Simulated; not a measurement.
# What a change does: single-point calculation on C

System: C (P4/mmm, 1 atom in the cell).
Method of run 1: DFT PBE, scalar-relativistic, plane waves, PAW, spin-polarised.

The structure was made by a generator, so it may or may not be a known phase. Text and figures count atoms from 1; the logs count them from 0 in places.

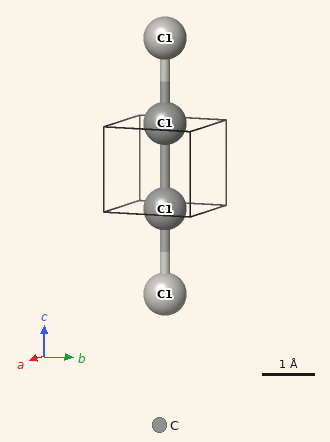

Figure 1. The input geometry (ball-and-stick view of the cell of the calculation, seen slightly off an axis; neighbours outside the cell are drawn fainter; atoms are numbered from 1 in the order of the input). An atom can appear more than once, as a periodic image.

Input file, run 1:
```yaml
crystal:
  lattice:
    - [1.80824103, 0.0, 0.0]
    - [0.0, 1.80824103, 0.0]
    - [0.0, 0.0, 1.66343387]
  atoms:
    - { symbol: C, position: [0.5, 0.5, 0.0], spin: 1.0 }
basis:
  ecutwfc: 420
kpoints:
  mp_grid: { grid: [10, 10, 10] }
hamiltonian:
  xc: pbe
scf:
  occupations: { method: gaussian, width: 0.1 }
  lower_state_search: "off"
output:
  forces: true
  stress: true
  eigenvalues: true
  populations: true
magnetization:
  spin_polarized: true
```

Launched with:
```bash
dft run input.yaml --threads 1 --pin off --max-ram 2560MiB --backend cpu --events-out ev --progress --plain --runs-dir out
```

Hardware: 1 thread of Intel Xeon @ 2.50GHz (Skylake/Cascade Lake), 189 GiB of memory available, shared host.

Output, shortened to warnings, some set-up lines, iterations and results (run 1):
```
WARN: the starting moments were not kept: the SCF closed with an absolute magnetisation of 1.9e-8 μB, where they sum to 1 μB in size (1 site). That is at most 0.1 of that sum. Measured as dr2_m measures the in/out step, that magnetisation stands 3.0e-16 eV from none, at or under the dr2_threshold of 1.0e-7 eV: it is no larger than a step whose dr2_m would equal this threshold. The system may hold …
Basis set: ecut = 420 eV, 97 PW (Γ), exchange–correlation on 30×30×24 points (8 copies of the dense FFT grid, shifted against one another)
Symmetry: 16 space group operations
k-points: 126 of 1000
Initial density: superposition of atomic densities (chi_scale 0.1, normalization cell)
[...]
SCF iter   1: F=—  HF=-247.819867 eV  |F-HF|=—  |Δ(HF+E_count)|=         —  Δρ=9.45e-2 (↑7.98e-2 ↓9.45e-2)  dr2=1.18e-1  dr2_m=3.33e-1  M=0.180 μB ∫|m|=0.180 μB  β_m=0.30  …
SCF iter   2: F=—  HF=-247.967442 eV  |F-HF|=—  |Δ(HF+E_count)|=   1.48e-1  Δρ=7.14e-2 (↑6.14e-2 ↓7.14e-2)  dr2=5.21e-2  dr2_m=1.99e-1  M=0.127 μB ∫|m|=0.127 μB  β_m=0.30  …
SCF iter   3: F=—  HF=-248.061408 eV  |F-HF|=—  |Δ(HF+E_count)|=   9.40e-2  Δρ=4.83e-2 (↑4.83e-2 ↓4.73e-2)  dr2=6.85e-4  dr2_m=1.14e-1  M=0.093 μB ∫|m|=0.093 μB  β_m=0.30  …
SCF iter   4: F=—  HF=-248.111194 eV  |F-HF|=—  |Δ(HF+E_count)|=   4.98e-2  Δρ=3.69e-2 (↑3.69e-2 ↓3.65e-2)  dr2=2.19e-4  dr2_m=6.70e-2  M=0.065 μB ∫|m|=0.065 μB  β_m=0.30  …
SCF iter   5: F=—  HF=-248.139723 eV  |F-HF|=—  |Δ(HF+E_count)|=   2.85e-2  Δρ=2.78e-2 (↑2.78e-2 ↓2.78e-2)  dr2=1.10e-6  dr2_m=3.85e-2  M=0.046 μB ∫|m|=0.046 μB  β_m=0.30  …
[... 6 lines ...]
SCF iter  12: F=-248.174062 eV  HF=-248.174062 eV  |F-HF|=2.05e-8  |Δ(HF+E_count)|=   7.11e-7  Δρ=2.42e-5 (↑2.39e-5 ↓2.42e-5)  dr2=2.19e-11  dr2_m=2.87e-8  M=-0.000 μB …
SCF iter  13: F=-248.174062 eV  HF=-248.174062 eV  |F-HF|=5.11e-10  |Δ(HF+E_count)|=   3.92e-8  Δρ=3.85e-6 (↑3.80e-6 ↓3.85e-6)  dr2=6.98e-13  dr2_m=7.28e-10  M=-0.000 μB …
SCF iter  14: F=-248.174062 eV  HF=-248.174062 eV  |F-HF|=3.81e-12  |Δ(HF+E_count)|=  9.94e-10  Δρ=3.30e-7 (↑3.29e-7 ↓3.30e-7)  dr2=5.81e-15  dr2_m=5.41e-12  M=-0.000 μB …
SCF iter  15: F=-248.174062 eV  HF=-248.174062 eV  |F-HF|=8.53e-14  |Δ(HF+E_count)|=  7.53e-12  Δρ=4.99e-9 (↑3.47e-9 ↓4.99e-9)  dr2=1.89e-16  dr2_m=8.43e-16  M=-0.000 μB …
SCF 1 converged in 15 iterations: F = -248.174062 eV  dr2 = 1.89e-16
SCF converged after 15 iterations
Magnetization: -0.0000 μB (2.0000 up, 2.0000 down)
Absolute magnetization: 0.0000 μB (∫|ρ↑−ρ↓|)
Spin contamination: 0.0000 ħ² per cell (⟨S²⟩ above its minimum at these occupations)
Per-site moments (μB) at R_I (Å): [(-1.2286159539312292e-8, 0.686166471375)]
Free energy (F): -248.174062 eV
Harris-Foulkes:  -248.174062 eV  (|F-HF|=8.53e-14)
Internal energy: -248.172007 eV  (E = F + TS)
E sigma→0 (E₀):  -248.173034 eV
Entropy (-TS):   -0.002055 eV (-2.055 meV/atom)
Fermi energy:    15.523869 eV
--- Per-component energies (eV) ---
  E_band       = 24.381225
  E_kinetic    = 88.426173
  E_local      = -37.460351  (includes V_loc(G=0)·N_el)
  E_nonlocal   = 26.797319
  E_hartree    = 5.981172
  E_xc         = -48.007480
  E_vxc        = -59.607669  (∫ρ·V_xc dr)
  E_paw        = -98.490838  (= ΣΔE_a)
  E_vpaw       = -5.736597  (= ΣTr[D̂ρ^β])
  E_aug_tail   = 0.000007  (compensation charges beyond the density's cutoff)
  E_ewald      = -185.418007
  E_smearing   = -0.002055  (= −TS)
  E_closure    = 0.000000  (closes the sum)
  Σ components = -248.174062   (vs F -248.174062, Δ=0.00e0)
--- Forces (eV/Å), atoms counted from 1 ---
  atom   1  C      0.00000000     0.00000000     0.00000000
  max |Σ_I F_I| component: 0.00e0 eV/Å
--- Stress (GPa, compression-positive) ---
       -6.769635       0.000000       0.000000
        0.000000      -6.769635       0.000000
        0.000000       0.000000      36.649222
  P = ⅓ Tr σ = 7.7033 GPa (77.033 kbar)
--- Löwdin populations: 1 site ---
  site symbol       q [e]    m [muB]
     0      C      3.9856    -0.0000
  spilling = 0.003603 (of n_electrons = 4.000000)
```

For run 2 the input was changed thus:
```diff
-    - [1.80824103, 0.0, 0.0]
-    - [0.0, 1.80824103, 0.0]
-    - [0.0, 0.0, 1.66343387]
+    - [1.8007447438, 0.0, 0.0]
+    - [0.0, 1.8007447438, 0.0]
+    - [0.0, 0.0, 1.7235915581]
```

Predict how the results change.

With the same functional and potentials, run 2 lies 24.8 meV per atom lower. The pressure goes from 7.70 to 0.01 GPa. The volume per atom goes from 5.44 to 5.59 Å³. The SCF takes 14 iterations against 15.

Output, shortened to warnings, some set-up lines, iterations and results (run 2):
```
WARN: the starting moments were not kept: the SCF closed with an absolute magnetisation of 7.2e-7 μB, where they sum to 1 μB in size (1 site). That is at most 0.1 of that sum. Measured as dr2_m measures the in/out step, that magnetisation stands 4.5e-13 eV from none, at or under the dr2_threshold of 1.0e-7 eV: it is no larger than a step whose dr2_m would equal this threshold. The system may hold …
Basis set: ecut = 420 eV, 97 PW (Γ), exchange–correlation on 30×30×24 points (8 copies of the dense FFT grid, shifted against one another)
Symmetry: 16 space group operations
k-points: 126 of 1000
Initial density: superposition of atomic densities (chi_scale 0.1, normalization cell)
[...]
SCF iter   1: F=—  HF=-247.865254 eV  |F-HF|=—  |Δ(HF+E_count)|=         —  Δρ=8.82e-2 (↑7.62e-2 ↓8.82e-2)  dr2=9.38e-2  dr2_m=3.09e-1  M=0.197 μB ∫|m|=0.197 μB  β_m=0.30  …
SCF iter   2: F=—  HF=-248.007023 eV  |F-HF|=—  |Δ(HF+E_count)|=   1.42e-1  Δρ=6.42e-2 (↑5.63e-2 ↓6.42e-2)  dr2=4.16e-2  dr2_m=1.69e-1  M=0.170 μB ∫|m|=0.170 μB  β_m=0.30  …
SCF iter   3: F=—  HF=-248.093825 eV  |F-HF|=—  |Δ(HF+E_count)|=   8.68e-2  Δρ=4.39e-2 (↑4.39e-2 ↓4.32e-2)  dr2=5.32e-4  dr2_m=9.67e-2  M=0.137 μB ∫|m|=0.137 μB  β_m=0.30  …
SCF iter   4: F=—  HF=-248.137663 eV  |F-HF|=—  |Δ(HF+E_count)|=   4.38e-2  Δρ=3.35e-2 (↑3.35e-2 ↓3.29e-2)  dr2=1.49e-4  dr2_m=5.65e-2  M=0.112 μB ∫|m|=0.112 μB  β_m=0.30  …
SCF iter   5: F=—  HF=-248.162440 eV  |F-HF|=—  |Δ(HF+E_count)|=   2.48e-2  Δρ=2.56e-2 (↑2.56e-2 ↓2.56e-2)  dr2=2.59e-5  dr2_m=3.35e-2  M=0.092 μB ∫|m|=0.092 μB  β_m=0.30  …
[... 5 lines ...]
SCF iter  11: F=—  HF=-248.198880 eV  |F-HF|=—  |Δ(HF+E_count)|=   2.60e-6  Δρ=7.09e-5 (↑5.39e-5 ↓7.09e-5)  dr2=5.34e-8  dr2_m=1.80e-7  M=0.000 μB ∫|m|=0.000 μB  β_m=0.90  …
SCF iter  12: F=-248.198881 eV  HF=-248.198881 eV  |F-HF|=3.92e-9  |Δ(HF+E_count)|=   3.09e-7  Δρ=9.61e-6 (↑8.21e-6 ↓9.61e-6)  dr2=1.75e-10  dr2_m=4.03e-9  M=0.000 μB …
SCF iter  13: F=-248.198881 eV  HF=-248.198881 eV  |F-HF|=1.16e-10  |Δ(HF+E_count)|=   5.50e-9  Δρ=1.90e-6 (↑1.62e-6 ↓1.90e-6)  dr2=9.36e-12  dr2_m=1.55e-10  M=-0.000 μB …
SCF iter  14: F=-248.198881 eV  HF=-248.198881 eV  |F-HF|=1.51e-12  |Δ(HF+E_count)|=  1.73e-10  Δρ=2.11e-7 (↑2.11e-7 ↓1.75e-7)  dr2=8.58e-14  dr2_m=1.89e-12  M=-0.000 μB …
SCF 1 converged in 14 iterations: F = -248.198881 eV  dr2 = 8.58e-14
SCF converged after 14 iterations
Magnetization: -0.0000 μB (2.0000 up, 2.0000 down)
Absolute magnetization: 0.0000 μB (∫|ρ↑−ρ↓|, with the PAW one-centre terms)
Spin contamination: 0.0000 ħ² per cell (⟨S²⟩ above its minimum at these occupations)
Per-site moments (μB) at R_I (Å): [(-5.531023736881232e-7, 0.7109815177162501)]
Free energy (F): -248.198881 eV
Harris-Foulkes:  -248.198881 eV  (|F-HF|=1.51e-12)
Internal energy: -248.197448 eV  (E = F + TS)
E sigma→0 (E₀):  -248.198164 eV
Entropy (-TS):   -0.001433 eV (-1.433 meV/atom)
Fermi energy:    14.573527 eV
--- Per-component energies (eV) ---
  E_band       = 23.083978
  E_kinetic    = 87.222232
  E_local      = -38.006693  (includes V_loc(G=0)·N_el)
  E_nonlocal   = 26.850004
  E_hartree    = 5.965933
  E_xc         = -47.809668
  E_vxc        = -59.339517  (∫ρ·V_xc dr)
  E_paw        = -98.362203  (= ΣΔE_a)
  E_vpaw       = -5.573918  (= ΣTr[D̂ρ^β])
  E_aug_tail   = 0.000005  (compensation charges beyond the density's cutoff)
  E_ewald      = -184.057058
  E_smearing   = -0.001433  (= −TS)
  E_closure    = 0.000000  (closes the sum)
  Σ components = -248.198881   (vs F -248.198881, Δ=0.00e0)
--- Forces (eV/Å), atoms counted from 1 ---
  atom   1  C     -0.00000000    -0.00000000    -0.00000000
  max |Σ_I F_I| component: 1.97e-30 eV/Å
--- Stress (GPa, compression-positive) ---
        0.004675      -0.000000      -0.000000
       -0.000000       0.004675       0.000000
       -0.000000       0.000000       0.032164
  P = ⅓ Tr σ = 0.0138 GPa (0.138 kbar)
--- Löwdin populations: 1 site ---
  site symbol       q [e]    m [muB]
     0      C      3.9865    -0.0000
  spilling = 0.003384 (of n_electrons = 4.000000)
```

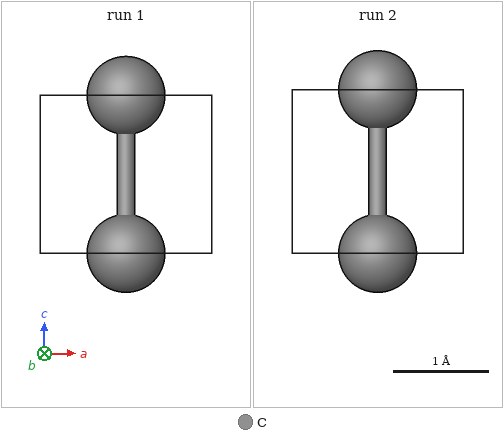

Figure 2. The two input geometries at one scale (ball-and-stick view of the cell of the calculation, along the b axis). No atom moves by more than 0.005 Å relative to the cell. The drawn cell changes as follows: a = b 1.808 → 1.801 Å (−0.4 %), c 1.663 → 1.724 Å (+3.6 %); the volume changes by +2.8 %. Among the contacts that change: C–C 1.663 → 1.724 Å.

The two runs side by side:

```tsv
quantity	run 1	run 2
outcome	converged	converged
free energy per atom (eV)	−248.1741	−248.1989
energy per atom, smearing taken to zero (eV)	−248.1730	−248.1982
gap on the mesh (eV)	0.00	0.00
net moment of the cell (μB)	0.00	0.00
absolute moment of the cell (μB)	0.00	0.00
pressure (GPa)	7.70	0.01
volume per atom (Å³)	5.44	5.59
largest force (eV/Å)	0.000	0.000
SCF iterations	15	14
irreducible k-points	126	126
plane waves at Γ	97	97
wall time (shared host)	4.4 s	4.7 s
```

For both runs: Warnings: starting moments were lost or changed.
